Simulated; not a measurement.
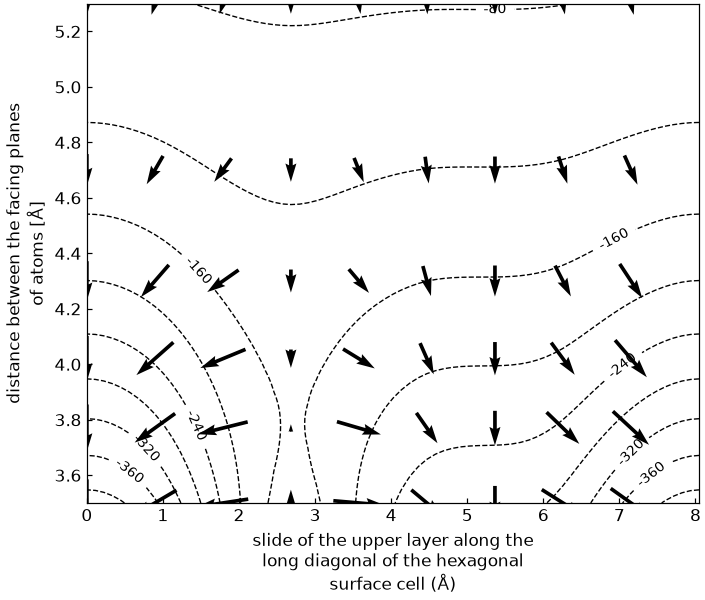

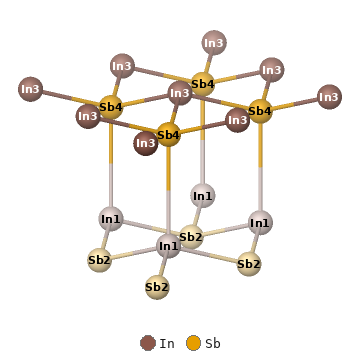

Energy landscape of a bilayer of two InSb sheets of the honeycomb type (4 atoms in the cell). The upper layer of a bilayer is slid along a line and lifted, both layers rigid. The first coordinate is: slide of the upper layer along the long diagonal of the hexagonal surface cell, from Sb4 above In1; the second: distance between the facing planes of atoms. The scan uses a 9 × 6 grid. Points are written as (first, second). Energies: mJ/m², counted from the two layers apart. All numbers below come from an electronic-structure code, DFT PBE+D3(BJ), scalar-relativistic, plane waves, PAW. Settings: cutoff 420 eV, k-mesh 6×6×1, gaussian smearing 0.05 eV, no spin polarisation.

Drawn: contour lines labelled in mJ/m², arrows along the force (downhill), their lengths compressed. Between grid points the surface is interpolated. The second picture is the structure at the lowest point

Describe this landscape.

The lowest grid point is at (0.00 Å, 3.50 Å), −416 mJ/m² from the two layers apart. It lies at the edge of the scanned range, so the true minimum may lie outside. The highest grid point, (2.68 Å, 5.30 Å), lies 339 mJ/m² above the lowest.

Each point was launched as `dft run input.yaml --threads 1 --pin off --max-ram 3072MiB --backend cpu --events-out ev --progress --plain --runs-dir out`. Time for the 54 points that were run: 6.6 min on 1 thread of Intel(R) Xeon(R) Platinum 8559C (Emerald Rapids), on a shared host.

PAW datasets: the set soft_1.
